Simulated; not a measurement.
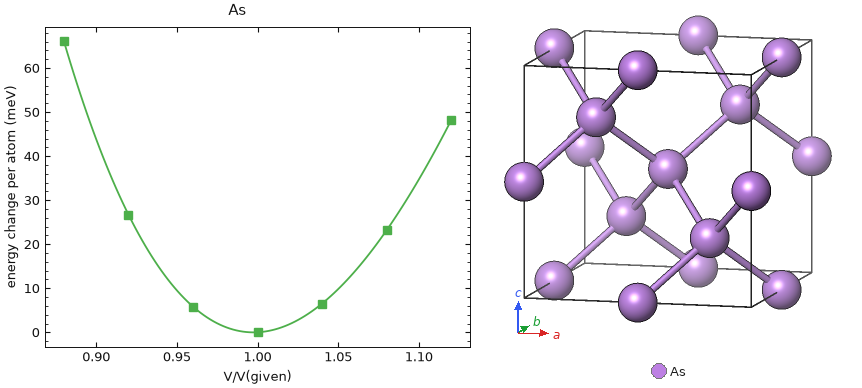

The picture above shows the energy change per atom against V/V(given) for As, space group Fd-3m (No. 227). The conventional cell is drawn beside the plot.

Starting cell:
```cif
data_structure
_symmetry_space_group_name_H-M 'P 1'
_symmetry_Int_Tables_number 1
_cell_length_a 4.4294
_cell_length_b 4.4294
_cell_length_c 4.4294
_cell_angle_alpha 60.000
_cell_angle_beta 60.000
_cell_angle_gamma 60.000
_cell_volume 61.45
loop_
_atom_site_label
_atom_site_type_symbol
_atom_site_fract_x
_atom_site_fract_y
_atom_site_fract_z
_atom_site_occupancy
As1 As 0.12500 0.12500 0.12500 1
As2 As 0.87500 0.87500 0.87500 1
```

Calculation: plane-wave DFT, scalar-relativistic PAW made under PBE with cores redone for the functional, no dispersion; the given relaxed cell is scaled uniformly, energy at zero smearing counts from the unscaled cell, pressure at the given Fermi-Dirac smearing is positive in compression. Level: BLYP, no spin polarisation.

wave cutoff 420 eV; smearing width 0.1 eV; k mesh 10×10×10.

V(given) is 30.72 Å³/atom.

This calculation gives: equilibrium volume 30.65 Å³/atom and bulk modulus 40.5 GPa.

Now the level changes from BLYP to LDA, each curve being scaled from that level's own relaxed cell. How do these quantities change?

The equilibrium volume falls from 30.65 to 26.51 Å³/atom (−14 %) and the bulk modulus rises from 40.5 to 53.5 GPa (+32 %). As usual, the local density approximation binds more tightly than this gradient-corrected functional.

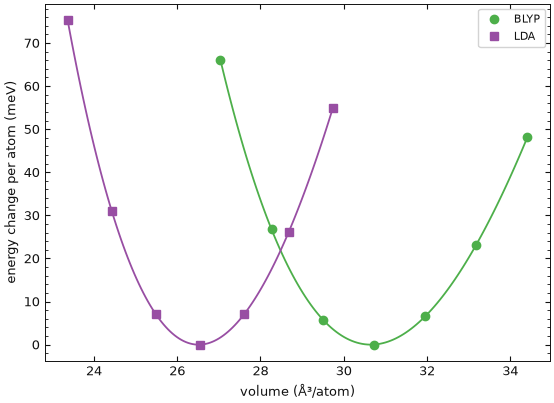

The two results together.

V0 and the bulk modulus come from third-order Birch–Murnaghan fits.

Cost: 14 timed runs behind this (inputs of 2 atoms) took 0.57 to 3.3 s of wall time each (median 1.4 s), on 2 threads of Arm Neoverse N1 (where recorded). Some hosts were shared with other jobs. The program was a development build.
